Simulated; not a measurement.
Consider ZnO$_{5}$.

```xyz
6
Lattice="6.4908 0.0000 0.0000 -3.2454 5.6212 0.0000 0.0000 0.0000 3.5827" Properties=species:S:1:pos:R:3 pbc="T T T"
Zn    0.0000    0.0000    0.0000
O     0.0000    3.7475    1.1861
O     3.2454    1.8737    1.1861
O     3.2454    1.8737    2.3966
O     0.0000    3.7475    2.3966
O     0.0000    0.0000    1.7913
```

Space group P6/mmm; a generated structure, not necessarily the stable one; spin-polarised.

Theory: DFT PBE, scalar-relativistic, plane waves, PAW.

What will maps of the valence pseudo-density, electron localisation function and spin density show?

Answer. Zn–O (1.79 Å): ρ at the midpoint is about 0.86 e/Å³; the ELF peaks at about 0.75 in the valence shell of O, 0.6 Å from its nucleus, and is about 0.35 at the midpoint.
The largest spin moments sit on O: +0.5 μB (×4) in one cell of 6 atoms: parallel main moments (a ferromagnetic arrangement) in this solution. The cell of the calculation (6 atoms) carries 4.0 μB of net spin moment.

Does the calculation make it a metal, or give it a gap?

Answer. It is gapped, with a Kohn–Sham gap of 0.57 eV on the k-point mesh, an upper bound to the gap of this method.

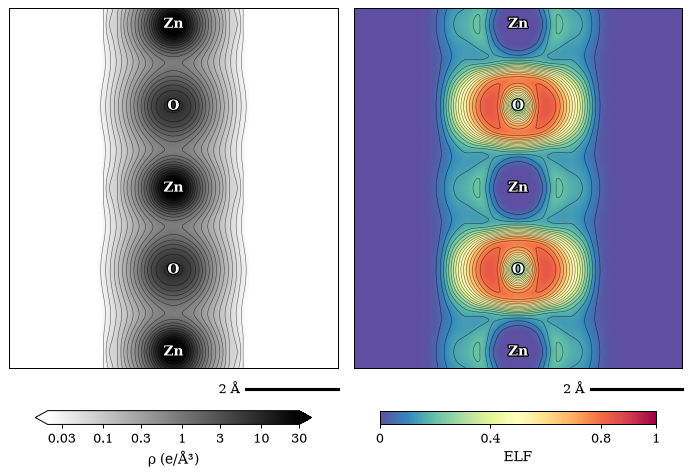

Computed valence pseudo-density and electron localisation function on the (100) plane of the conventional cell, in this order. 

Core electrons are frozen (PAW), and the valence fields are smoothed inside the atomic spheres.

Run time: the PBE cell relaxation behind this (6 atoms in its input) took 30 s on one thread of Intel Xeon Platinum 8488C (Sapphire Rapids), with a peak memory of 0.61 GiB. The command was `dft run input.yaml --threads 1 --pin off --max-ram 2560MiB --backend cpu --events-out ev --progress --plain --runs-dir out`. The host was shared, so the time is rough. The program was a development build.
